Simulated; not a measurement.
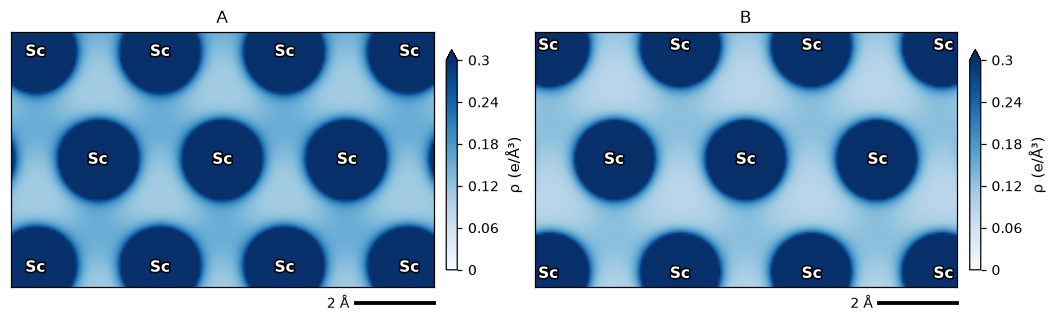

Sc. The valence electron density of two cells that differ in size, on the (001) plane of each (indices in the axes of the calculation cell), at one length scale and on one colour scale; one has 22.7 and the other 26.8 Å³ an atom.

The calculation used an electronic-structure code, DFT, RPBE, plane waves (420 eV) with PAW, scalar-relativistic.

In a PAW calculation such maps are meaningful between the atoms, not at the nuclei.

The larger cell:

```yaml
crystal:
  lattice:
    - [3.38235, 0.00000, 0.00000]
    - [-1.69117, 2.92920, 0.00000]
    - [0.00000, 0.00000, 10.80819]
  atoms:
    - { symbol: Sc, position: [0.00000, 0.00000, 0.00000] }
    - { symbol: Sc, position: [0.00000, 0.00000, 0.50000] }
    - { symbol: Sc, position: [0.33333, 0.66667, 0.25000] }
    - { symbol: Sc, position: [0.66667, 0.33333, 0.75000] }
```

The smaller cell: a = 3.199 Å, b = 3.199 Å, c = 10.223 Å, α = 90.00°, β = 90.00°, γ = 120.00°.

### Which is the denser cell? Describe the effect of the change.

Panel A is the smaller cell, by 15 % in volume. From the larger cell to the smaller, one Sc–Sc contact goes from 3.38 to 3.20 Å, and the density at its midpoint from 0.1 to 0.13 e/Å³, the ELF there from 0.30 to 0.25; the pressure goes from −1.8 to 8 GPa.

Of two timed runs behind this (RPBE equation of state; inputs of 4 atoms), the shorter took 5.5 s of wall time and the longer 5.7 s, on 2 threads (processor not recorded). The program was a development build.
